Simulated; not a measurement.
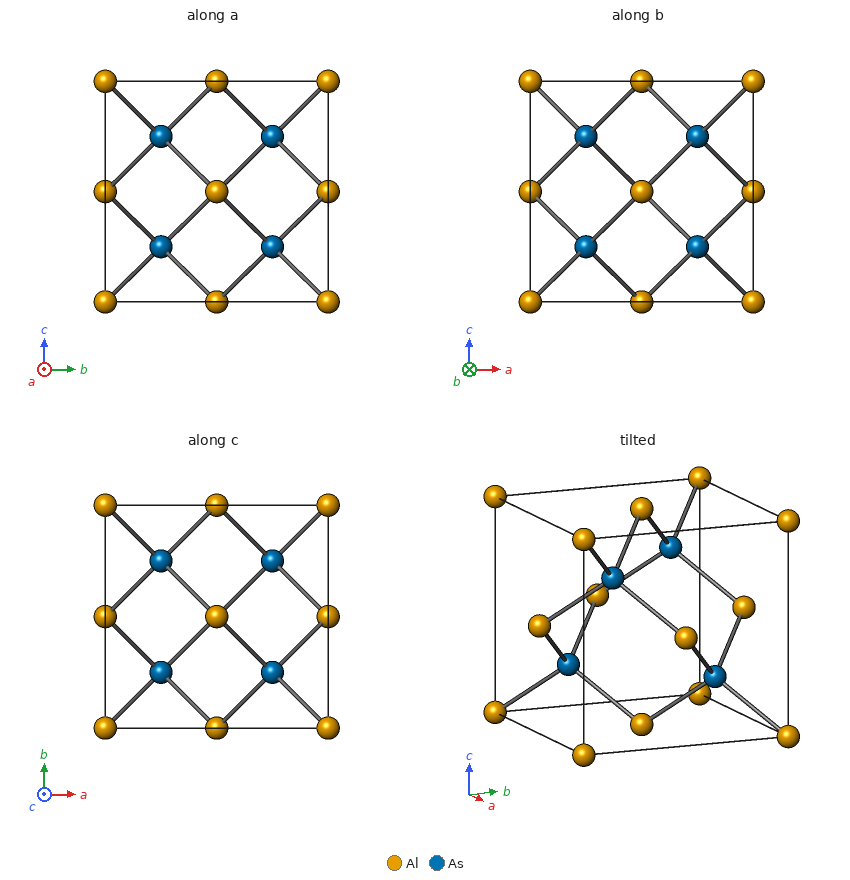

This ball-and-stick model is shown along the a axis, along the b axis, along the c axis and slightly off an axis. The outline marks the drawn cell (a repeat of the simulation cell).

Lattice parameters: a = 5.736 Å, b = 5.736 Å, c = 5.678 Å, α = 90.00°, β = 90.00°, γ = 90.00°. Put a along x and b in the xy plane.

> Write the structure as a POSCAR file.

```
Al As
1.0
     5.736    0.000    0.000
     0.000    5.736    0.000
     0.000    0.000    5.678
Al As
4 4
Direct
  0.0000 0.0000 0.0000
  0.5000 0.5000 0.0000
  0.5000 0.0000 0.5000
  0.0000 0.5000 0.5000
  0.2500 0.2500 0.2500
  0.7500 0.7500 0.2500
  0.7500 0.2500 0.7500
  0.2500 0.7500 0.7500
```

Provenance: a structure type filled with these elements by a generator (whether the compound takes this form wasn't checked). The cell was then strained or its atoms displaced on purpose. A calculation with the program used it as input.

Cost: the HSE06 single point behind this (2 atoms in its input) took 28 s on 4 threads (processor not recorded). The command was `dft run input.yaml --threads 4 --pin off --max-ram 3686MiB --backend cpu --events-out ev --progress --plain --runs-dir out`. The program was a development build.
